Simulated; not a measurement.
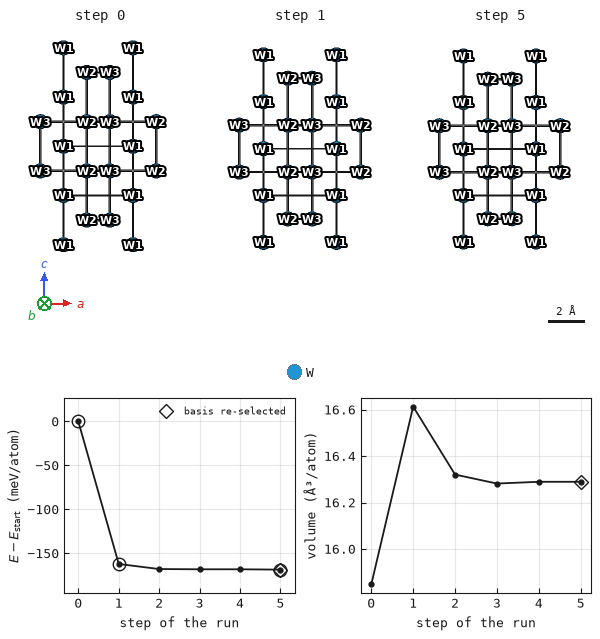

Frames of a relaxation of crystalline W (a generated structure, set up in P6/mmm), marked on the history of the run. A ball-and-stick model of the cell of the calculation, repeated 1 × 1 × 2 with one cell outlined, seen along the b axis.

Phase: omega (AlB2-type).

Method: DFT, r2SCAN, plane waves (500 eV) with PAW, scalar-relativistic.

The input:
```yaml
crystal:
  lattice:
    - [4.4740055658, 0.0, 0.0]
    - [-2.2370027829, 3.8746024767, 0.0]
    - [0.0, 0.0, 2.7425654118]
  atoms:
    - { symbol: W, position: [0.0, 0.0, 0.0] }
    - { symbol: W, position: [0.3333333333, 0.6666666667, 0.5] }
    - { symbol: W, position: [0.6666666667, 0.3333333333, 0.5] }
hamiltonian:
  xc: r2scan
  pseudopotentials:
    kind: paw
    paw:
      W: "pseudopotentials/W.paw"
basis:
  ecutwfc: 500
  fft_grid_basis: typed
kpoints:
  mp_grid: { grid: [8, 8, 11], shift: [0, 0, 0] }
magnetization:
  spin_polarized: false
scf:
  occupations: { method: fermi_dirac, width: 0.1 }
relax:
  max_steps: 60
  f_tol: 0.01
  cell: {}
output:
  write_density: true
  write_potential: true
  elf: true
  volumetric_format: npy
```

Launched with:
```bash
dft run input.yaml --threads 1 --pin off --max-ram 3584MiB --backend cpu --events-out ev --progress --plain --runs-dir out
```

Describe the path.

No atom moves by more than 0.005 Å relative to the cell. The drawn cell changes as follows: a = b 4.474 → 4.666 Å (+4.3 %), c 2.743 → 2.592 Å (−5.5 %); the volume changes by +2.8 %. Some distances before and after: W1–W1 2.743 → 2.592 Å, W2–W3 2.583 → 2.694 Å, W1–W2 2.924 → 2.989 Å. The space group stays P6/mmm (No. 191). Over 4 accepted moves (5 points after the start) the energy falls by 169 meV per atom. All forces vanish by symmetry, so only the cell relaxes. The pressure goes from 8.96 to 0.01 GPa. At 1 point the geometry stayed and the basis and grid were re-selected for the new cell (energy shift of 0.4 meV per atom at most each time). Energy changes below include the shifts from bases selected anew. From step 0 to 1: volume +4.8 %, energy −162 meV per atom. From step 1 to 5: volume −1.9 %, energy −6.4 meV per atom.

Cost: the r2SCAN relaxation behind this (3 atoms in its input) took 97 s of wall time on one thread of Intel Xeon Platinum 8259CL (Skylake/Cascade Lake). The host was shared with other jobs. The program was a development build.
